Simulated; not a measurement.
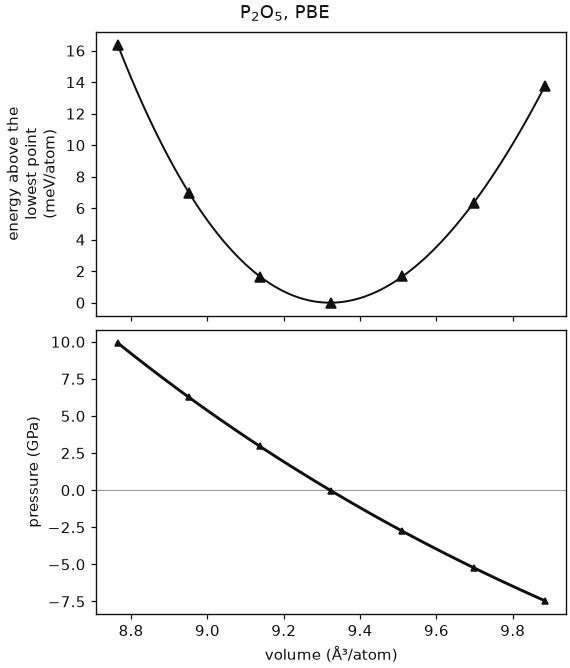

The picture above shows the energy above the lowest point and pressure against volume for P₂O₅, space group Pn-3m (No. 224) (one of a set of cubic test structures, which need not be the stable phase).

How it was computed, with a development build: equation of state of a cubic crystal from periodic Kohn-Sham density functional theory without spin, third-order Birch-Murnaghan fit to the free energies; pressure corrected for the finite basis. Level: PBE.

- structure type: cubic X2O5
- atoms in cell: 14
- space group number: 224
- lattice centring: simple cubic
- k mesh: 22×22×22
- occupation method: Fermi–Dirac
- occupation width: 0.06123 eV
- wave cutoff: 420 eV
- datasets: soft-1 PAW
- density tolerance: 1.3e−07 eV
- bands: 54
- density cutoff ratio: 4
- search for lower states: default

Question: Give the fitted equation-of-state parameters.

Answer: A third-order Birch–Murnaghan fit gives V0 = 9.32 Å³/atom, B0 = 143 GPa and B′ = 4.0.

Question: How does the pressure vary with volume?

Answer: It falls from 9.9 GPa at volume 8.7650 Å³/atom to −7.5 GPa at 9.8840 Å³/atom, and changes sign near 9.32 Å³/atom.

Keep in mind: cubic model structure, not the ambient form.

The computed values:

```tsv
volume (Å³/atom)	energy above the lowest point (meV/atom)	pressure (GPa)
8.7650	16.4	9.9
8.9515	7.0	6.3
9.1380	1.7	2.9
9.3245	0.0	-0.1
9.5110	1.7	-2.8
9.6975	6.3	-5.2
9.8840	13.7	-7.5
```
